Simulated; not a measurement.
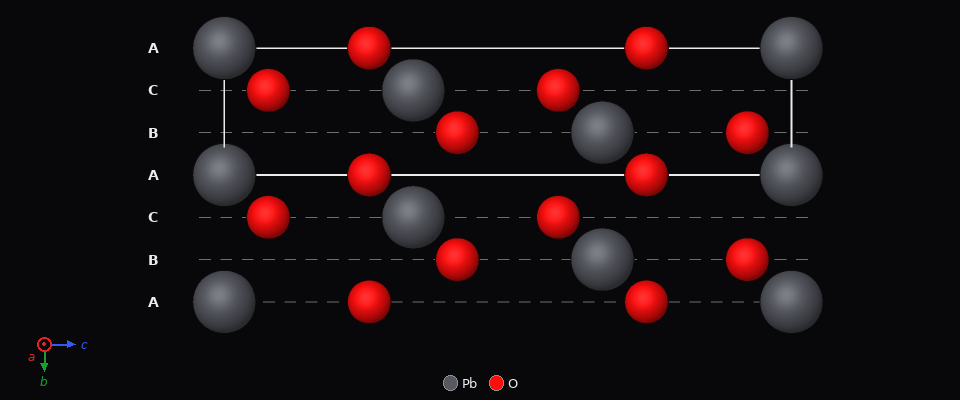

Projection along an edge of the hexagonal mesh, stacking direction c to the right. The dashed lines mark the three columns A (0, 0), B (1/3, 2/3) and C (2/3, 1/3). The sequence starts with the first layer at or above the cell's origin.

PbO₂ (space group R-3m, No. 166). Coordinates: coordinates from a relaxation with DFT PBE, scalar-relativistic, plane waves, PAW; the starting structure was generated, so it need not be a known form of this composition.

Read off the stacking sequence over one period.

Answer. Pb(A) – O(C) – O(A) – Pb(C) – O(B) – O(C) – Pb(B) – O(A) – O(B) (nine layers in 13.34 Å).

How are the O layers alone stacked?

Answer. O layers alone: CABCAB, the cubic type.

Which positions between or in the O layers do the other atoms fill?

Answer. Pb: three octahedral sites in each hexagonal cell. Three of the six gaps between O layers are empty, 2.37 Å wide.

What short polytype symbol fits?

Answer. Polytype symbol 3R, the symbol of a layered MX2 polytype (number of slabs in the repeat and lattice).

Time and hardware: the PBE cell relaxation behind this (3 atoms in its input) took 47 s of wall time on one thread of Arm Neoverse V2, with a peak memory of 0.41 GiB. Launch command: `dft run input.yaml --threads 1 --pin off --max-ram 2048MiB --backend cpu --events-out ev --progress --plain --runs-dir out`. The host was shared, and the program was a development build.
